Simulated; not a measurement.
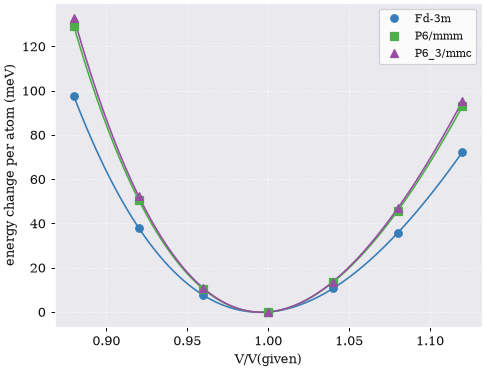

The picture above shows the energy change per atom against V/V(given), with one curve for each structure, for Co. Each energy curve has its own zero, so the curves don't rank the structures.

Calculation: plane-wave DFT, scalar-relativistic PAW made under PBE with cores redone for the functional, no dispersion; the given relaxed cell is scaled uniformly, energy at zero smearing counts from the unscaled cell, pressure at the given Fermi-Dirac smearing is positive in compression. Level: RPBE, no spin polarisation.

- wave cutoff: 420 eV
- smearing width: 0.1 eV

Settings that differ: Fd-3m: k mesh 12×12×12; P6/mmm: k mesh 12×12×17; P6_3/mmc: k mesh 24×24×13; V(given) differs: Fd-3m 15.37 Å³/atom, P6/mmm 10.83 Å³/atom, P6_3/mmc 10.62 Å³/atom.

The numbers behind the figure:

Fd-3m:
```
V/V(given)  energy change per atom (meV)
      0.88                         97.47
      0.92                         38.08
      0.96                          7.57
      1.00                          0.00
      1.04                         10.65
      1.08                         35.76
      1.12                         72.30
```

P6/mmm:
```
V/V(given)  energy change per atom (meV)
      0.88                           129
      0.92                            51
      0.96                            10
      1.00                             0
      1.04                            13
      1.08                            46
      1.12                            93
```

P6_3/mmc:
```
V/V(given)  energy change per atom (meV)
      0.88                           133
      0.92                            52
      0.96                            11
      1.00                             0
      1.04                            14
      1.08                            47
      1.12                            95
```

Caveats: held non-magnetic: a magnetic state may lie lower.

Time and hardware: 21 timed runs behind this (RPBE equation of state; inputs of 2 to 3 atoms) took 0.93 to 7.5 s of wall time each (median 3.8 s), on 2 to 4 threads (processor not recorded). The program was a development build.
